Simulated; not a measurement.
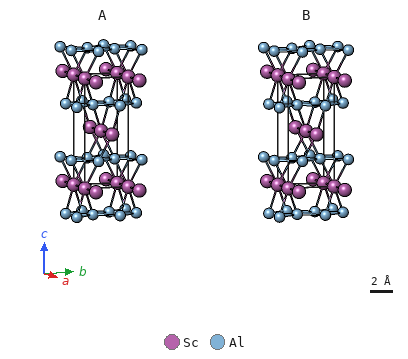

Two geometries of a crystal of ScAl2 (a generated structure, set up in Pnnn), drawn at one scale. One is the start of a relaxation, the other its converged end. A ball-and-stick model of the cell of the calculation, seen slightly off an axis.

Theory: DFT PBE, scalar-relativistic, plane waves, PAW. (plane-wave cutoff 420 eV; k-point mesh 12 × 8 × 4; occupations gaussian; smearing width 0.1 eV; collinear spin; cell and atoms relaxed; force threshold 0.01 eV/Å; at most 80 steps)

**Which one is relaxed?**

Structure A is the relaxed one. The atoms keep their places relative to the cell (all moves are under 0.005 Å). The drawn cell changes at constant volume: a 2.980 → 3.134 Å (+5.2 %), b 4.495 → 4.249 Å (−5.5 %), c 10.195 → 10.253 Å (+0.6 %). Among the contacts that change: Sc–Sc 2.980 → 3.134 Å, Al–Al 2.696 → 2.640 Å. Among the angles between lasting bonds that change: Al–Al–Al 67.1° → 72.8°, Al–Al–Al 112.9° → 107.2°, Sc–Al–Al 100.5° → 97.8°. The space group stays Pnnn (No. 48). Over 5 accepted moves (6 points after the start) the energy falls by 10.2 meV per atom. All forces vanish by symmetry, so only the cell relaxes. Pressure: −0.18 GPa at the start and 0.01 GPa at the end. The SCF was repeated once at an unchanged geometry on a basis and grid sized afresh for the cell, which shifted the energy by 0.1 meV per atom at most. The run took 2.7 min on 1 thread of Intel(R) Xeon(R) 6975P-C (Granite Rapids) (shared host), peak memory 0.82 GiB.
